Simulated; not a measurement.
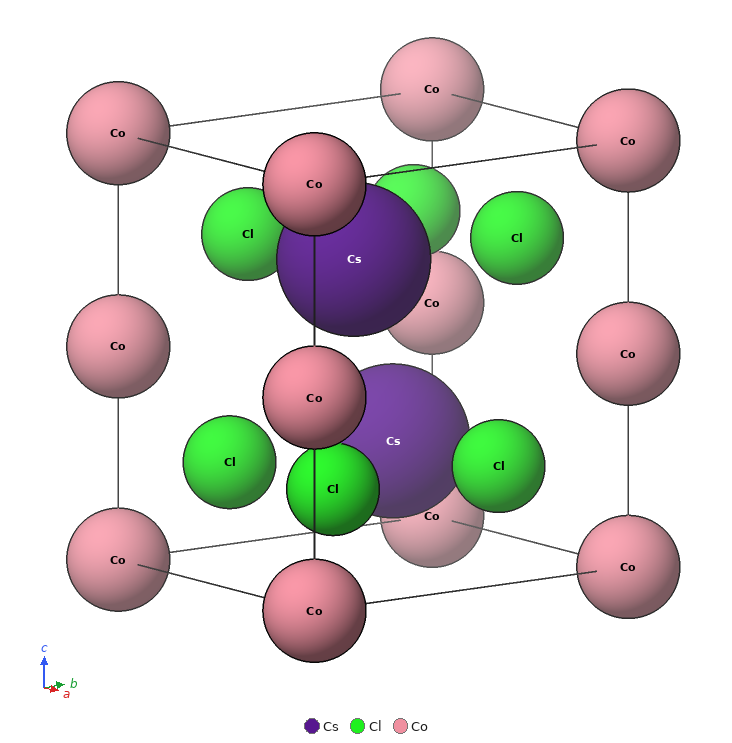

An orthographic spheres-only view of the structure, slightly off an axis. The parallelepiped is the conventional unit cell. Cell: a = 7.17 Å, b = 7.17 Å, c = 5.98 Å, α = 90.00°, β = 90.00°, γ = 120.00°.

The geometry is that of a generated cell, made by putting these elements into a known structure type (the compound may or may not exist in this form), without relaxation. It went into a calculation with the program.

Describe the crystal.

Answer. The material is CsCoCl3. Space group: P6_3/mmc (No. 194). Lattice: primitive hexagonal. In the cell are 2 Cs, 2 Co, 6 Cl, which makes 2 formula units. Each Cs has twelve Cl in an anticuboctahedral arrangement at about 3.6 to 3.7 Å. Each Cl atom is coordinated by four Cs and two Co in a distorted octahedral arrangement (about 3.6 to 3.7 Å to Cs, 2.5 Å to Co). Each Co atom is coordinated by six Cl in an octahedral arrangement at about 2.5 Å.

Method: DFT, PAW plane waves, r2SCAN+U; an energy cutoff of 500 eV, k-points about 0.26 Å⁻¹ apart, cold smearing of 0.077 eV, U_eff = 5.81 eV on Co d, around-mean-field double counting, collinear spins.

Which atoms carry magnetic moments in this run, and how do they order?

Answer. The state reached is ferromagnetic. Sizes: Co 0.9 μB; net moment 2.0 μB in the run's cell of 10 atoms.

Is the electronic structure metallic or gapped?

Answer. An insulator at this level, with a gap of 4.50 eV on the k-mesh.

State the Bader charges by element.

Answer. Cs +0.88 e; Co +1.32 e; Cl -0.73 e.

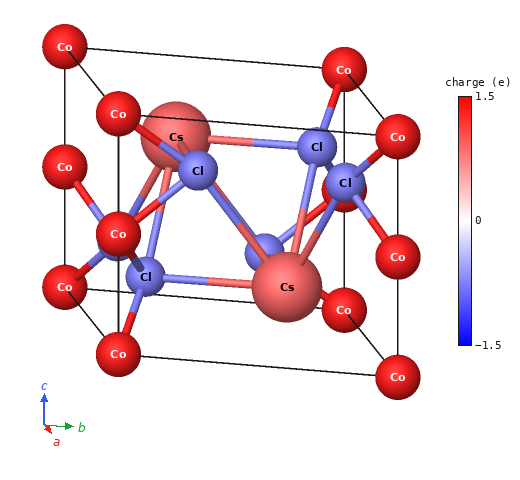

The atoms coloured by those charges. The run's cell of 10 atoms is drawn, so axes and origin can differ from the first picture.

Is this the optimised geometry for these settings?

Answer. No. The largest force is 0.09 eV/Å, on Cl. The pressure is 1.1 GPa, so the cell would expand.

Run time: the run behind this (10 atoms in its input) took 3.1 min (wall time) on 2 threads (processor not recorded). The program was a development build.
